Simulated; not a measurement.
## Electronic structure of CoO in real space

Input

```
crystal:
  lattice:
    - [0.0, 2.2791601312, 2.2791601312]
    - [2.2791601312, 0.0, 2.2791601312]
    - [2.2791601312, 2.2791601312, 0.0]
  atoms:
    - { symbol: Co, position: [0.0, 0.0, 0.0], spin: 2.0 }
    - { symbol: O, position: [0.25, 0.25, 0.25] }
magnetization:
  spin_polarized: true
kpoints:
  mp_grid: { grid: [13, 13, 13] }
scf:
  occupations: { method: fermi_dirac, width: 0.05 }
hamiltonian:
  xc: pbesol
  pseudopotentials: { kind: paw }
output:
  forces: true
  stress: true
  eigenvalues: true
  efg: { contact_densities: true }
  write_density: true
  write_potential: true
  elf: true
  volumetric_format: npy
```

Run with:

```sh
dft run input.yaml --threads 1 --pin off --max-ram 3072MiB --backend cpu --events-out ev --progress --plain --runs-dir out
```

Below, planes, directions and counts refer to the conventional cell (a = 4.56 Å, b = 4.56 Å, c = 4.56 Å, α = 90.00°, β = 90.00°, γ = 90.00°).

Space group F-43m; computed pressure about −12 GPa in this cell; spin-polarised.

Computed with an electronic-structure code, DFT, PBEsol, PAW with the program's default frozen-core files, scalar-relativistic.

In a PAW calculation such maps are meaningful between the atoms, not at the nuclei.

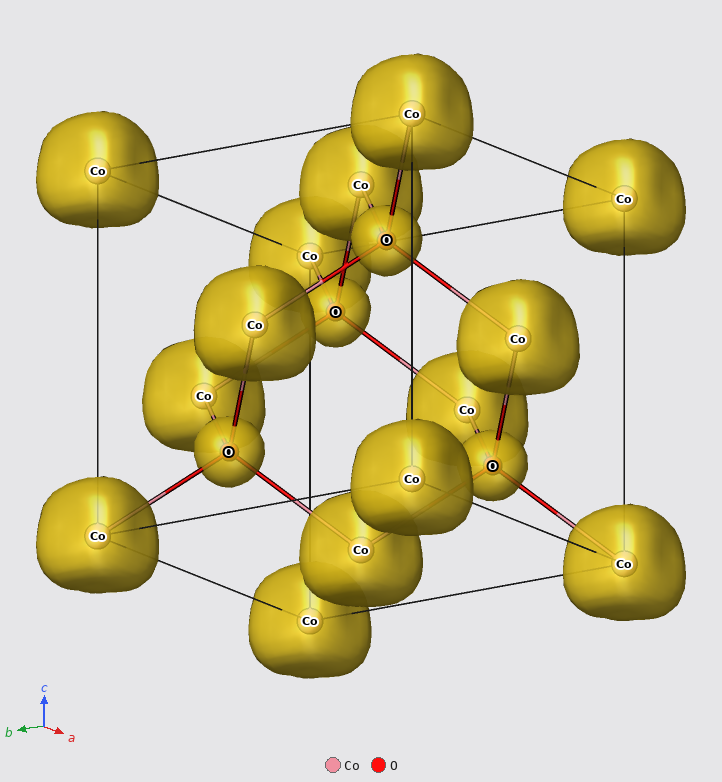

Figure 1. Isosurface of the spin density at +0.3 e/Å³ (yellow), seen at an oblique angle. Sticks mark near contacts.

Which atoms carry the moments, and with what signs?

Answer. The largest spin moments sit on Co: +2.3 μB (×4) in one cell of 8 atoms, with smaller moments on O (up to +0.34 μB): parallel main moments, as the calculation's own cell holds one site of this kind. The cell of the calculation (2 atoms) carries 2.9 μB of net spin moment.

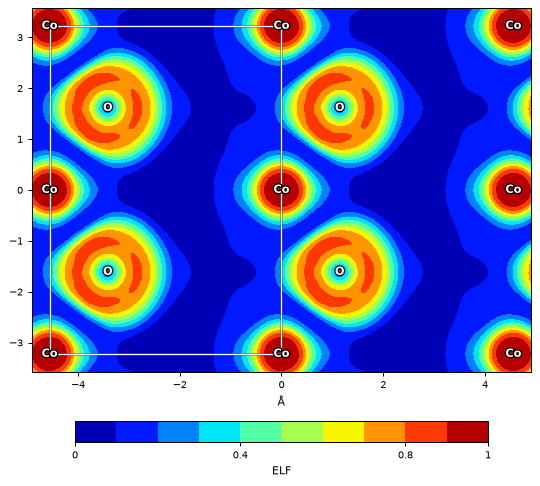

Figure 2. Electron localisation function on the (110) plane of the conventional cell.

What do the fields say about this system?

Answer.
- The plane passes through Co and O nuclei.
- Co–O (1.97 Å): the ELF peaks at about 0.85 in the valence shell of O, 0.6 Å from its nucleus, and is about 0.15 at the midpoint (no shared electron pair shows on this line).
- The features right at Co lie inside the PAW spheres, where the map follows smoothed inner orbitals and isn't to be read closely.

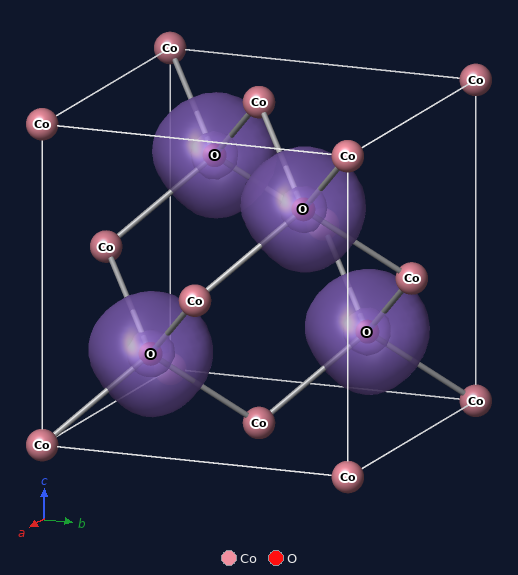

Figure 3. Isosurface of the electron localisation function at 0.65 (purple), seen slightly off an axis. Only the valence region is drawn (cores and ρ < 0.01 e/Å³ removed). Sticks mark near contacts.

What do the ELF domains correspond to?

Answer. The surface consists of four regions wrapped around O (the valence shell of each), counted in one cell of 8 atoms. Any copies at cell faces, edges or corners count once.

Metal or insulator at this level of theory?

Answer. It has no gap at the Fermi level in this calculation; for some compounds with open d or f shells that is a failure of the functional, or of the magnetic order tried, and not a property.

Cost: the run behind this (2 atoms in its input) took 13 s of wall time on one thread (processor not recorded). The program was a development build.
